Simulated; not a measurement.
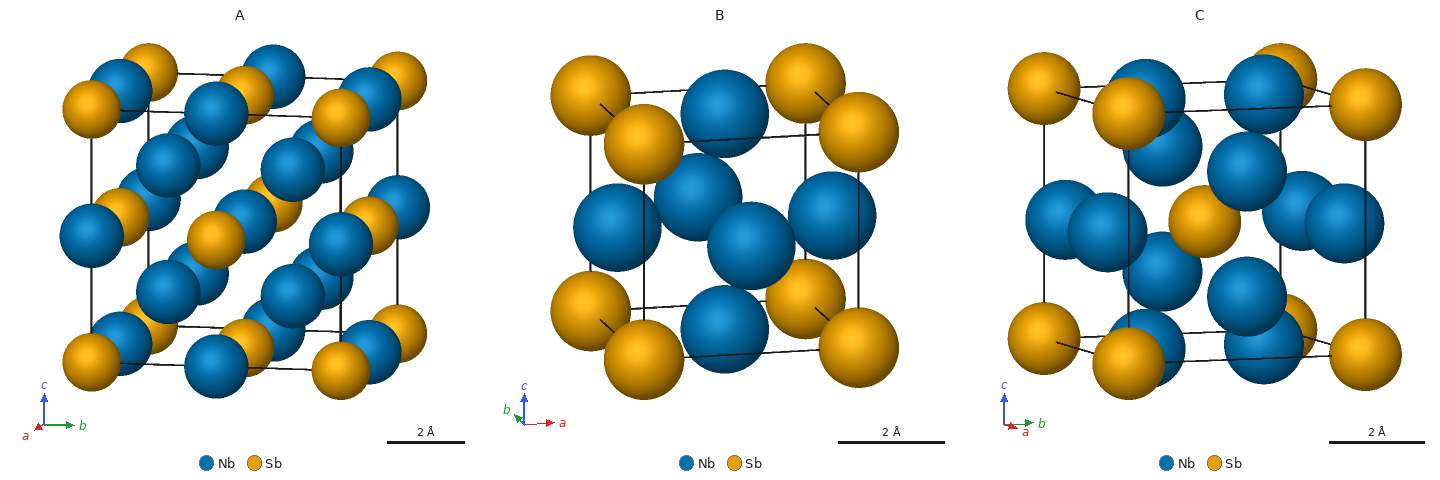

Three structures of Nb₃Sb, each relaxed to rest (conventional cells in solid outline, small ones repeated, each panel with its own scale). Method: DFT PBE, scalar-relativistic, plane waves, PAW, without spin polarisation.

Question: What are the structures shown?

Answer: A: D0₃ (BiF₃ or Fe₃Al type), Fm-3m; B: Cu₃Au (L1₂) type, Pm-3m; C: Cr₃Si (A15) type, Pm-3n.

Question: Which of these is lowest in energy, and how far above it do the others lie?

Answer: C, then B (+140 meV/atom) and A (+298 meV/atom), energies at zero smearing.

Question: Collect the results in a table.

Answer:
| panel | structure | E − E(lowest) (meV/atom) | volume (Å³/atom) | gap (eV) |
| --- | --- | --- | --- | --- |
| C | Pm-3n | 0 | 18.6 | metal |
| B | Pm-3m | 140 | 18.7 | metal |
| A | Fm-3m | 298 | 18.7 | metal |

Some of these may be structure types tried for this composition rather than known phases, and the most stable form need not be among them. Gaps are taken on the k-mesh, the band path or extra points of each run.

Time and hardware: 3 timed runs behind this (PBE cell relaxation; inputs of 4 to 8 atoms) took 35 s to 2.1 min of wall time each, on one thread of Arm Neoverse V2 or Intel Xeon at 2.5 GHz (Skylake/Cascade Lake). The hosts were shared, and the program was a development build.
